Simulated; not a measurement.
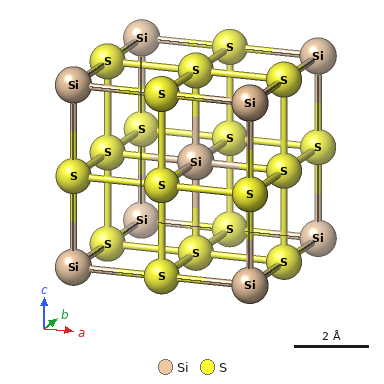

An orthographic ball-and-stick view of the structure, slightly off an axis. The parallelepiped is the conventional unit cell. Cell: a = 5.16 Å, b = 5.16 Å, c = 5.16 Å, α = 90.00°, β = 90.00°, γ = 90.00°.

The structure comes from a structure type filled with these elements by a generator (whether the compound takes this form wasn't checked). Earlier steps of the study may have refined or changed the cell and positions. An electronic-structure calculation with the program was run on it.

Q: Characterise what is shown.

A: Its composition is SiS3. Its lattice is body-centred cubic, its space group Im-3m (No. 229). The cell comprises 2 formula units: 2 Si, 6 S. Each Si atom is coordinated by six S in an octahedral arrangement at about 2.6 Å. The neighbours of S are four S and two Si in an octahedral arrangement (about 2.6 Å to S, 2.6 Å to Si). The bonds build a three-dimensional framework.

Results below were computed with an electronic-structure code, DFT PBE, scalar-relativistic, plane waves, PAW; the settings were a 420 eV plane-wave basis, k-points about 0.14 Å⁻¹ apart, Gaussian smearing of 0.1 eV, no spin polarisation.

Q: Predict the gap.

A: No gap: in this calculation bands cross the Fermi level.

Q: List the Bader charges.

A: Si +0.99 e; S -0.33 e.

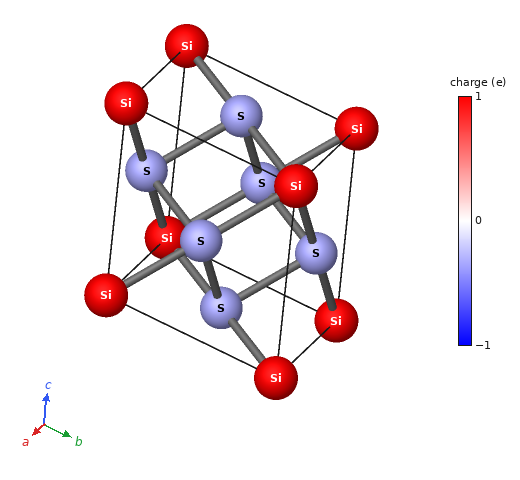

The atoms coloured by those charges. The run's cell of 4 atoms is drawn, so axes and origin can differ from the first picture.

Q: Can this geometry be taken as optimised?

A: Yes. All forces vanish to within 0.01 eV/Å. The pressure is 0.0 GPa, close to zero.

Timing: the PBE single point behind this (4 atoms in its input) took 79 s of wall time on one thread of Intel Xeon at 2.5 GHz (Skylake/Cascade Lake), with a peak memory of 0.4 GiB. The command was `dft run input.yaml --threads 1 --pin off --max-ram 2560MiB --backend cpu --events-out ev --progress --plain --runs-dir out`. The host was shared, so the time is rough. The program was a development build.
